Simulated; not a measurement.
# Sr$_{8}$Ti$_{8}$O$_{24}$: single-point calculation

The run: single-point calculation of Sr$_{8}$Ti$_{8}$O$_{24}$ (P1, 40 atoms in the cell). Method and program: DFT, PBEsol, PAW, plane waves.

The structure was built on a prototype by a generator; it need not be a known phase.

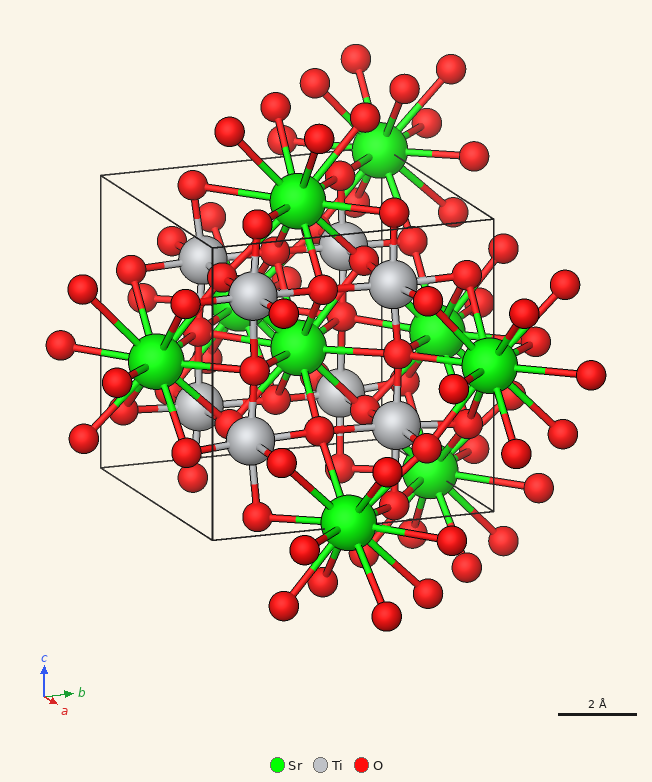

Figure 1. The structure (ball-and-stick view of the cell of the calculation, seen slightly off an axis; bonded neighbours outside the cell are drawn too).

The input
```yaml
crystal:
  lattice:
    - [7.782821, 0.000000, 0.000000]
    - [0.000000, 7.782821, 0.000000]
    - [0.000000, 0.000000, 7.782821]
  atoms:
    - { symbol: Sr, position: [0.022101, 0.984567, 0.994049] }
    - { symbol: Sr, position: [0.994318, 0.988404, 0.498428] }
    - { symbol: Sr, position: [0.985735, 0.490373, 0.008056] }
    - { symbol: Sr, position: [0.005805, 0.491549, 0.515418] }
    - { symbol: Sr, position: [0.492216, 0.976403, 0.015186] }
    - { symbol: Sr, position: [0.509185, 0.995328, 0.490014] }
    - { symbol: Sr, position: [0.510557, 0.498472, 0.989430] }
    - { symbol: Sr, position: [0.502665, 0.504407, 0.485034] }
    - { symbol: Ti, position: [0.238702, 0.254934, 0.243596] }
    - { symbol: Ti, position: [0.243536, 0.266853, 0.745101] }
    - { symbol: Ti, position: [0.243932, 0.754397, 0.242467] }
    - { symbol: Ti, position: [0.258911, 0.759994, 0.747276] }
    - { symbol: Ti, position: [0.739658, 0.238670, 0.252245] }
    - { symbol: Ti, position: [0.755040, 0.241013, 0.751003] }
    - { symbol: Ti, position: [0.747926, 0.753431, 0.257028] }
    - { symbol: Ti, position: [0.750073, 0.740921, 0.740368] }
    - { symbol: O, position: [0.233965, 0.234785, 0.001447] }
    - { symbol: O, position: [0.248261, 0.247658, 0.503147] }
    - { symbol: O, position: [0.265613, 0.745670, 0.990980] }
    - { symbol: O, position: [0.276651, 0.748595, 0.512358] }
    - { symbol: O, position: [0.750344, 0.259308, 0.992815] }
    - { symbol: O, position: [0.740665, 0.252797, 0.490999] }
    - { symbol: O, position: [0.747299, 0.746600, 0.984289] }
    - { symbol: O, position: [0.752471, 0.759552, 0.501449] }
    - { symbol: O, position: [0.020384, 0.237875, 0.246358] }
    - { symbol: O, position: [0.998248, 0.254449, 0.749855] }
    - { symbol: O, position: [0.008178, 0.758848, 0.242440] }
    - { symbol: O, position: [0.006490, 0.763853, 0.744002] }
    - { symbol: O, position: [0.514240, 0.254198, 0.251710] }
    - { symbol: O, position: [0.487841, 0.238297, 0.748586] }
    - { symbol: O, position: [0.494661, 0.743779, 0.247405] }
    - { symbol: O, position: [0.498278, 0.738050, 0.759405] }
    - { symbol: O, position: [0.242578, 0.984127, 0.258858] }
    - { symbol: O, position: [0.261359, 0.004863, 0.740916] }
    - { symbol: O, position: [0.254543, 0.521148, 0.245074] }
    - { symbol: O, position: [0.270089, 0.512118, 0.756380] }
    - { symbol: O, position: [0.752641, 0.006226, 0.237512] }
    - { symbol: O, position: [0.773272, 0.994461, 0.752744] }
    - { symbol: O, position: [0.753106, 0.477445, 0.264578] }
    - { symbol: O, position: [0.742103, 0.494834, 0.744354] }
  symmetry: { detect: false }
kpoints:
  mp_grid: { grid: [1, 1, 1], shift: [0.25, 0.25, 0.25] }
hamiltonian:
  xc: pbesol
scf:
  occupations: { method: fermi_dirac, width: 0.01 }
output:
  forces: true
  eigenvalues: true
  stress: true
  populations: true
  eigenstates: { kpoints: [[0.25, 0.25, 0.25]], e_range: [-6.0, 6.0], localisation: true }
```

Run on 7 threads of Arm Neoverse-V2, 28 GiB of memory available, shared host.

Launched with:
```bash
dft run in.yaml --threads 7 --pin off --max-ram 26600MiB --runs-dir r --events-out ev --progress --plain
```

Output
```
Pseudopotentials: kind: paw
Functional definition: PBEsol
  exchange = pbesol_x
  correlation = pbesol_c
Crystal: 40 atoms, lattice volume = 471.423 Å³
Basis set: ecut = 420 eV, 9171 PW (Γ), exchange–correlation on 108×108×108 points (8 copies of the dense FFT grid, shifted against one another)
Bands: 200, of which v1, the nominal top of the filled ones, is band 160 counted from 1 (159 counted from 0)
Symmetry: 1 space group operations
k-points: 1
Non-local potential: Sr, projectors of the file, l = 0: 3, l = 1: 2, l = 2: 2
Non-local potential: Ti, projectors of the file, l = 0: 3, l = 1: 2, l = 2: 3, l = 3: 1
Non-local potential: O, projectors of the file, l = 0: 2, l = 1: 2, l = 2: 1
PAW form: soft (Blöchl's): semilocal exchange-correlation on the pseudo side does not see the compensation charge
PAW frozen core: Sr, regenerated for the run's functional, and the local potential with it (the file was generated under x = pbe(κ = 0.804, μ = 0.2195149727645171), c = pbe(β = 0.06672455060314922))
PAW frozen core: Ti, regenerated for the run's functional, and the local potential with it (the file was generated under x = pbe(κ = 0.804, μ = 0.2195149727645171), c = pbe(β = 0.06672455060314922))
PAW frozen core: O, regenerated for the run's functional, and the local potential with it (the file was generated under x = pbe(κ = 0.804, μ = 0.2195149727645171), c = pbe(β = 0.06672455060314922))
PAW one-centre angular grid: Sr, 110 points (default); XC on 64 Gauss nodes
PAW one-centre angular grid: Ti, 590 points (default); XC on 64 Gauss nodes
PAW one-centre angular grid: O, 110 points (default); XC on 64 Gauss nodes
Initial density: superposition of atomic densities (neutral atoms: chi_scale 0, normalization atom), corrected by the library's trained network
Initial wavefunctions: pseudopotential atomic-orbital guess
Functional: x = pbesol(κ = 0.804, μ = 0.12345679012345678), c = pbesol(β = 0.046)
SCF iter   1: F=—  HF=-61254.378162 eV  |F-HF|=—  |Δ(HF+E_count)|=         —  Δρ=1.70e-2  dr2=1.15e0  ethr=1.77e-3  ⟨swp⟩=7.0  Hψ=903  notcnv=0  defer=10
preconditioner: auto → Resta (q_TF=auto, 2.558 Å⁻¹)  ε∞=5.7  [insulator: Δε(μ)=1.880 eV  Ē_g=12.186 eV  σ=0.010 eV  W_gap=1.00  n_scr=146 (ndim 8)  ℏωp=26.5 eV  f_vac=0.001  D(μ)=0.00/eV (n_scr^D=0)  ε∞_Penn≈5.7]
SCF iter   2: F=—  HF=-61254.133613 eV  |F-HF|=—  |Δ(HF+E_count)|=   2.45e-1  Δρ=4.31e-3  dr2=9.79e-2  ethr=3.59e-4  ⟨swp⟩=2.0  Hψ=308  notcnv=0  defer=34
SCF iter   3: F=—  HF=-61254.117933 eV  |F-HF|=—  |Δ(HF+E_count)|=   1.57e-2  Δρ=1.29e-3  dr2=8.28e-3  ethr=3.06e-5  ⟨swp⟩=2.0  Hψ=244  notcnv=0  defer=34
SCF iter   4: F=—  HF=-61254.116979 eV  |F-HF|=—  |Δ(HF+E_count)|=   9.54e-4  Δρ=1.64e-4  dr2=1.44e-4  ethr=2.59e-6  ⟨swp⟩=2.0  Hψ=244  notcnv=0  defer=34
SCF iter   5: F=—  HF=-61254.117027 eV  |F-HF|=—  |Δ(HF+E_count)|=   4.82e-5  Δρ=4.57e-5  dr2=1.31e-5  ethr=4.51e-8  ⟨swp⟩=2.0  Hψ=283  notcnv=0  defer=34
SCF iter   6: F=—  HF=-61254.118003 eV  |F-HF|=—  |Δ(HF+E_count)|=   9.76e-4  Δρ=1.79e-5  dr2=1.59e-6  ethr=4.10e-9  ⟨swp⟩=2.0  Hψ=326  notcnv=0  defer=34
SCF iter   7: F=—  HF=-61254.118003 eV  |F-HF|=—  |Δ(HF+E_count)|=   1.10e-7  Δρ=5.38e-6  dr2=1.58e-7  ethr=4.97e-10  ⟨swp⟩=2.0  Hψ=239  notcnv=0  defer=34
SCF iter   8: F=-61254.118003 eV  HF=-61254.118003 eV  |F-HF|=2.52e-9  |Δ(HF+E_count)|=   2.09e-8  Δρ=1.69e-6  dr2=7.68e-9  ethr=3.13e-11  ⟨swp⟩=15.0  Hψ=1089  notcnv=0
SCF 1 converged in 8 iterations: F = -61254.118003 eV  dr2 = 7.68e-9
  greatest PAW one-centre occupation: 0.999 electrons in one spin orbital (limit 2), on the Ti atom at site 11 (counted from 0), in its partial waves of l = 0
NSCF: frozen V_eff on 1 k-points
SCF converged after 8 iterations
Free energy (F): -61254.118003 eV
Harris-Foulkes:  -61254.118003 eV  (|F-HF|=2.52e-9)
Internal energy: -61254.118003 eV  (E = F + TS)
E sigma→0 (E₀):  -61254.118003 eV
Fermi energy:    11.133213 eV
--- Per-component energies (eV) ---
  E_band       = -1612.254343
  E_kinetic    = 8386.279673
  E_local      = -19190.256868  (includes V_loc(G=0)·N_el)
  E_nonlocal   = 2816.815308
  E_hartree    = 6727.507881
  E_xc         = -3931.144398
  E_vxc        = -4556.056706  (∫ρ·V_xc dr)
  E_paw        = -32973.424652  (= ΣΔE_a)
  E_vpaw       = -2524.109297  (= ΣTr[D̂ρ^β])
  E_aug_tail   = 0.059759  (compensation charges beyond the density's cutoff)
  E_ewald      = -23092.991470
  E_core_change = 3.036764  (= ΣΔE_core)
  E_smearing   = -0.000000  (= −TS)
  E_closure    = -0.000000  (closes the sum)
  Σ components = -61254.118003   (vs F -61254.118003, Δ=0.00e0)
--- Forces (eV/Å), atoms counted from 1 ---
  atom   1  Sr    -0.82317630     0.37696109    -0.44780853
  atom   2  Sr     0.93381086     0.52657541     0.42195753
  atom   3  Sr     0.26530037     0.34337784    -0.21802478
  atom   4  Sr    -0.09610983     0.25889312    -0.52604708
  atom   5  Sr     0.34954326     0.90518008    -1.31755402
  atom   6  Sr    -1.19889246     0.55827830     1.04773535
  atom   7  Sr    -0.40587987    -0.09327970    -0.01801907
  atom   8  Sr    -0.38668135    -0.48133605     0.56804140
  atom   9  Ti     2.10682478    -0.09354151     0.36476846
  atom  10  Ti     2.39876765    -1.29807997     0.21361970
  atom  11  Ti     0.95274295    -1.09719223     0.41421240
  atom  12  Ti    -0.43373239     0.61353255    -0.57308827
  atom  13  Ti     0.94644261     1.77821693    -0.63602763
  atom  14  Ti    -1.67498679    -0.67006379     0.22830225
  atom  15  Ti    -0.09700436    -1.12012393    -1.88571316
  atom  16  Ti    -0.04356263     0.42515747     2.45481315
  atom  17  O      0.71630204     0.59942563     0.23213073
  atom  18  O     -0.21469842     0.79576198    -1.10010216
  atom  19  O     -0.74595505     0.77631583     1.88049458
  atom  20  O     -0.76515531    -0.14809148    -2.12701894
  atom  21  O      0.23050322    -0.19830957     0.25364005
  atom  22  O      0.85755852    -1.05946190     1.66951894
  atom  23  O      0.34574839    -0.37454173     2.50679529
  atom  24  O     -0.13568297    -0.10967154    -2.13577709
  atom  25  O     -3.00300770     0.40123782     0.47360639
  atom  26  O     -0.07331704     0.47538617    -0.33281155
  atom  27  O     -2.84632569    -0.49403579     0.40124636
  atom  28  O     -0.55836307    -1.25802002    -0.17145206
  atom  29  O     -2.93806248    -0.55887307    -0.41697695
  atom  30  O      1.55802410     0.40477522     0.21048880
  atom  31  O      3.05712552     0.55499710     0.15146644
  atom  32  O      2.44984308     0.87060306    -0.57066938
  atom  33  O      0.96684485     2.97157566    -0.26112390
  atom  34  O     -0.67681937    -0.16289287     0.49684184
  atom  35  O     -0.46235931    -3.90468049     0.22616892
  atom  36  O     -1.29122260    -2.40933309    -0.17698873
  atom  37  O      0.05909936    -3.23727753     0.34692436
  atom  38  O     -0.91783624     0.81058292    -0.47746464
  atom  39  O      0.89938127     3.87523712    -0.63648825
  atom  40  O      0.69497770     0.44673872    -0.53360941
  max |Σ_I F_I| component: 9.28e-6 eV/Å
--- Stress (GPa, compression-positive) ---
        4.544078      -0.614902      -0.600512
       -0.614902       4.168155      -1.019906
       -0.600512      -1.019906       3.020920
  P = ⅓ Tr σ = 3.9111 GPa (39.111 kbar)
--- Band table (eV) ---
  k-point 0: bands = ["-46.8775", "-46.1041", "-46.0324", "-46.0251", "-45.7976", "-45.7211", "-45.7144", "-45.3647", "-23.2838", "-23.2340", "-23.2274", "-22.8999", "-22.7694", "-22.7229", "-22.6165", "-22.5751", "-22.5594", "-22.5278", "-22.4886", "-22.4700", "-22.4494", "-22.4451", "-22.4361", "-22.4174", "-22.3998", "-22.3787", "-22.3414", "-22.3199", "-22.2893", "-22.2766", "-22.2703", "-22.2582", "-22.2321", "-22.2083", "-22.1743", "-22.1413", "-22.0789", "-21.9064", "-21.8592", "-21.8152",
      "-7.8311", "-7.6096", "-7.5206", "-7.3220", "-7.1933", "-7.1013", "-6.9533", "-6.7854", "-6.7145", "-6.6388", "-6.5434", "-6.4422", "-6.3841", "-6.3700", "-6.3128", "-6.2714", "-6.2460", "-6.1861", "-6.1086", "-6.0742", "-5.9935", "-5.9581", "-5.8556", "-5.5748", "-4.8780", "-4.8361", "-4.7789", "-4.7264", "-4.6860", "-4.6022", "-4.5736", "-4.5581", "-4.5157", "-4.4940", "-4.4247", "-4.3905", "-4.3680", "-4.3562", "-4.3101", "-4.2636",
      "-4.1905", "-4.1793", "-4.0802", "-4.0361", "-4.0127", "-3.9664", "-3.9456", "-3.8763", "5.2011", "5.4045", "5.4638", "5.4792", "5.5352", "5.6228", "5.6445", "5.7637", "5.8051", "5.9039", "5.9613", "6.0304", "6.0823", "6.1316", "6.1591", "6.2387", "6.3294", "6.3981", "6.4110", "6.4386", "6.4985", "6.5855", "6.6484", "6.7215", "6.7423", "6.7972", "6.8357", "6.8957", "6.9472", "6.9753", "7.0486", "7.0871",
      "7.1380", "7.1656", "7.2222", "7.2417", "7.3145", "7.3761", "7.4138", "7.7258", "7.8161", "7.9234", "7.9571", "8.0581", "8.2068", "8.3140", "8.3521", "8.4220", "8.4857", "8.5288", "8.5820", "8.6191", "8.6705", "8.6968", "8.7641", "8.8408", "8.8718", "8.9311", "8.9826", "8.9986", "9.0340", "9.1161", "9.1645", "9.2946", "9.3688", "9.4203", "9.4725", "9.6834", "9.7731", "9.8324", "9.9368", "10.1193",
      "12.1471", "12.2335", "12.2777", "12.6974", "12.7711", "12.7873", "13.3083", "13.3622", "13.5664", "13.6962", "13.7245", "13.7914", "13.8364", "13.8943", "13.9832", "14.0188", "14.0686", "14.1623", "14.1922", "14.2661", "14.3225", "14.4696", "14.5079", "14.5947", "14.6744", "14.7667", "15.1814", "15.3519", "15.4497", "15.8405", "15.9926", "16.0166", "16.0731", "16.1150", "16.6314", "16.7229", "16.8424", "16.9191", "17.1268", "17.1816"]
--- Löwdin populations: 40 sites ---
  site symbol       q [e]
     0     Sr      8.2710
     1     Sr      8.2736
     2     Sr      8.2773
     3     Sr      8.2774
     4     Sr      8.2734
     5     Sr      8.2738
     6     Sr      8.2756
     7     Sr      8.2740
     8     Ti     10.8606
     9     Ti     10.8452
    10     Ti     10.8854
    11     Ti     10.8767
    12     Ti     10.8853
    13     Ti     10.8344
    14     Ti     10.8345
    15     Ti     10.8517
    16      O      6.8485
    17      O      6.8473
    18      O      6.8705
    19      O      6.8679
    20      O      6.8563
    21      O      6.8524
    22      O      6.8741
    23      O      6.8055
    24      O      6.7387
    25      O      6.8283
    26      O      6.8346
    27      O      6.9068
    28      O      6.8093
    29      O      6.8470
    30      O      6.8630
    31      O      6.8234
    32      O      6.8427
    33      O      6.8632
    34      O      6.8383
    35      O      6.8367
    36      O      6.8077
    37      O      6.8407
    38      O      6.8842
    39      O      6.8599
  spilling = 0.008385 (of n_electrons = 320.000000)
```

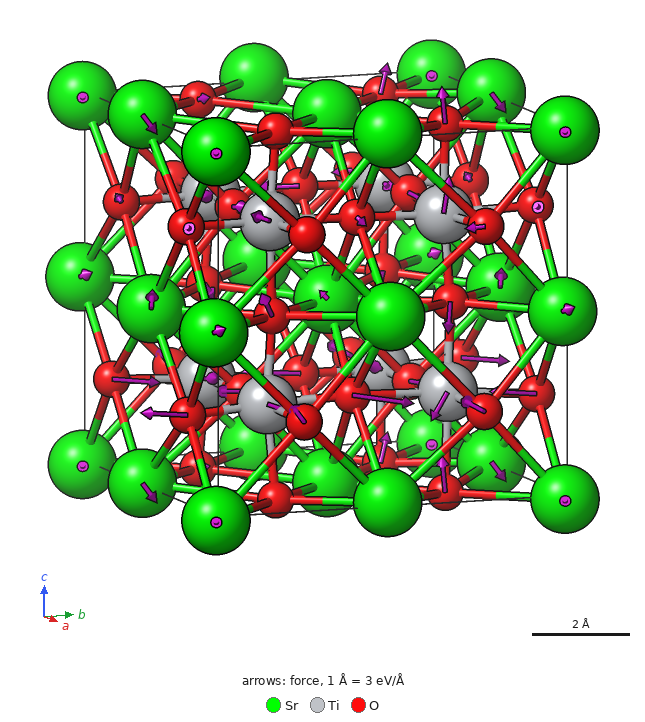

Figure 2. Forces on the atoms as pink arrows (ball-and-stick view of the cell of the calculation, seen slightly off an axis). The largest act on O39 (4.03 eV/Å); O35 (3.94 eV/Å); O37 (3.26 eV/Å); O33 (3.14 eV/Å), among others. Atoms are counted from 1 in the order of the input and aren't labelled in the picture. 

Summary

```json
{"quantity": "outcome", "value": "converged"}
{"quantity": "space group (tolerance 0.01 Å)", "value": "P1 (1)"}
{"quantity": "electrons treated", "value": "320"}
{"quantity": "free energy", "value": "−61254.1180 eV"}
{"quantity": "Fermi energy", "value": "11.133 eV"}
{"quantity": "pressure", "value": "3.91 GPa"}
{"quantity": "largest force (length of the vector)", "value": "4.029 eV/Å"}
{"quantity": "wall time", "value": "11 s (CPU time 56 s)"}
{"quantity": "peak memory", "value": "1.1 GiB"}
```

Remarks

The k-point mesh may be coarse for a cell of this size, so the results may not be converged.
